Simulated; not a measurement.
TaAlO4

The calculation's input:

```
crystal:
  lattice:
    - [6.3372455939, -1.9646229546, 0.0097825898]
    - [6.3372455939, 1.9646229546, 0.0097825898]
    - [-2.0355691887, 0.0, 6.3953719936]
  atoms:
    - { symbol: Ta, position: [0.1054094079, 0.1054094079, 0.7330100669] }
    - { symbol: Ta, position: [0.8945905921, 0.8945905921, 0.2669899331] }
    - { symbol: Al, position: [0.2006066597, 0.2006066597, 0.3186378104] }
    - { symbol: Al, position: [0.7993933403, 0.7993933403, 0.6813621896] }
    - { symbol: O, position: [0.1424141499, 0.1424141499, 0.0219638474] }
    - { symbol: O, position: [0.9446985617, 0.9446985617, 0.63964659] }
    - { symbol: O, position: [0.6414075106, 0.6414075106, 0.7050022056] }
    - { symbol: O, position: [0.8575858501, 0.8575858501, 0.9780361526] }
    - { symbol: O, position: [0.0553014383, 0.0553014383, 0.36035341] }
    - { symbol: O, position: [0.3585924894, 0.3585924894, 0.2949977944] }
    - { symbol: O, position: [0.2587195074, 0.2587195074, 0.6389457315] }
    - { symbol: O, position: [0.7412804926, 0.7412804926, 0.3610542685] }
basis:
  ecutwfc: 420
kpoints:
  mp_grid: { grid: [6, 6, 4] }
hamiltonian:
  xc: pbe
scf:
  occupations: { method: gaussian, width: 0.02 }
output:
  forces: true
  stress: true
  eigenvalues: true
  write_density: true
  write_potential: true
  elf: true
  volumetric_format: npy
relax:
  adjacent_minimum: "off"
  f_tol: 0.01
  max_steps: 30
  cell: { stress_tol: 0.1, fix: [volume] }
```

Launched as:

```sh
dft run input.yaml --threads 1 --pin off --max-ram 2560MiB --backend cpu --events-out ev --progress --plain --runs-dir out
```

Below, planes, directions and counts refer to the conventional cell (a = 12.68 Å, b = 3.93 Å, c = 6.71 Å, α = 90.00°, β = 107.51°, γ = 90.00°).

The fields are those of the relaxed geometry.

Space group C2/m; a generated structure, not necessarily the stable one; changed on purpose from its base cell (volume × 1.10, shape and atoms relaxed); computed pressure about −14 GPa in this cell.

Level of theory: DFT PBE, scalar-relativistic, plane waves, PAW.

In a PAW calculation such maps are meaningful between the atoms, not at the nuclei.

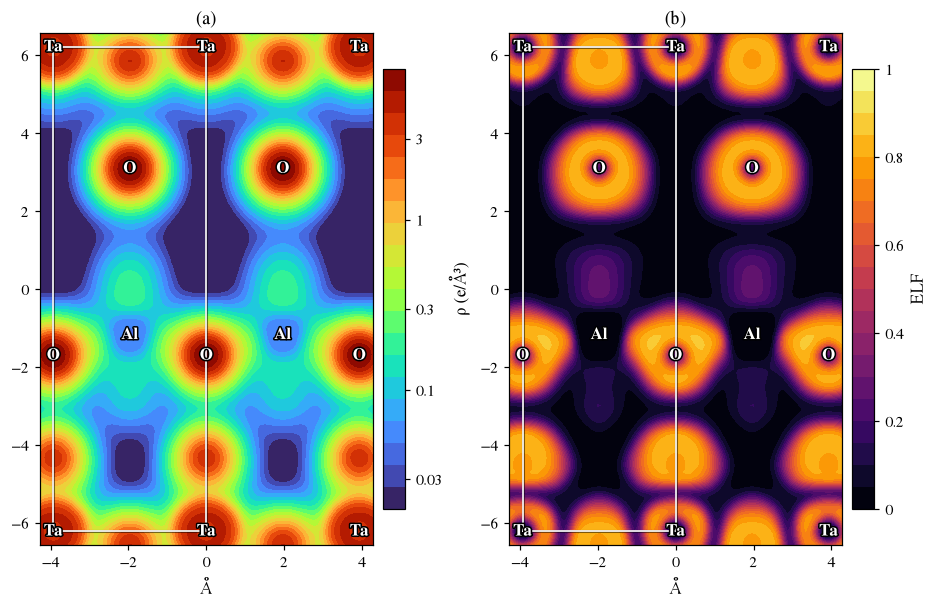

Figure 1. (a) valence electron density; (b) electron localisation function on the (101̄) plane of the conventional cell.

Describe what can be read from this map.

Answer. The section cuts through Ta, Al and O sites. Atoms just off the plane (O, 0.4 Å away) can leave unmarked features too. Al–O (2.03 Å): ρ is about 0.45 e/Å³ halfway; the ELF peaks at about 0.85 in the valence shell of O, 0.7 Å from its nucleus, and is about 0.75 at the midpoint. Between the atoms the lowest density in this plane is 0.004 e/Å³. The features right at Ta lie inside the PAW spheres, where the map follows smoothed inner orbitals and isn't to be read closely.

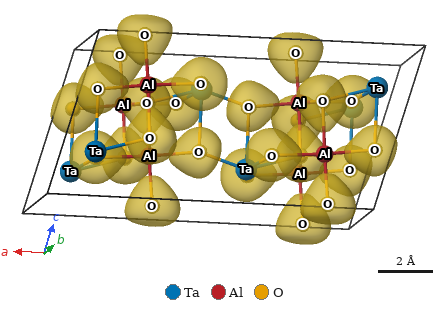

Figure 2. Isosurface of the electron localisation function at 0.6 (yellow), seen at an oblique angle. Only the valence region is drawn (cores and ρ < 0.01 e/Å³ removed). Sticks mark near contacts.

What do the ELF domains correspond to?

Answer. The surface consists of 16 regions on O in which the atom's valence shell and bonds are merged, counted in one cell of 24 atoms. Regions shared between cells count once.


Ta–O (1.84 Å): the ELF peaks at about 0.80 in the valence shell of O, 0.5 Å from its nucleus, and drops to about 0.25 between the two atoms (no shared electron pair shows on this line). Al–O (1.91 Å): the ELF peaks at about 0.85 in the valence shell of O, 0.7 Å from its nucleus, and is about 0.80 at the midpoint.

Metal or insulator at this level of theory?

Answer. It is gapped, with a Kohn–Sham gap of 4.1 eV on the k-point mesh, an upper bound to the gap of this method.

The PBE fixed-volume relaxation behind this (12 atoms in its input) took 2.1 min (wall time) on one thread of Intel Xeon Platinum 8488C (Sapphire Rapids), with a peak memory of 0.65 GiB. The host was shared with other jobs. The program was a development build.
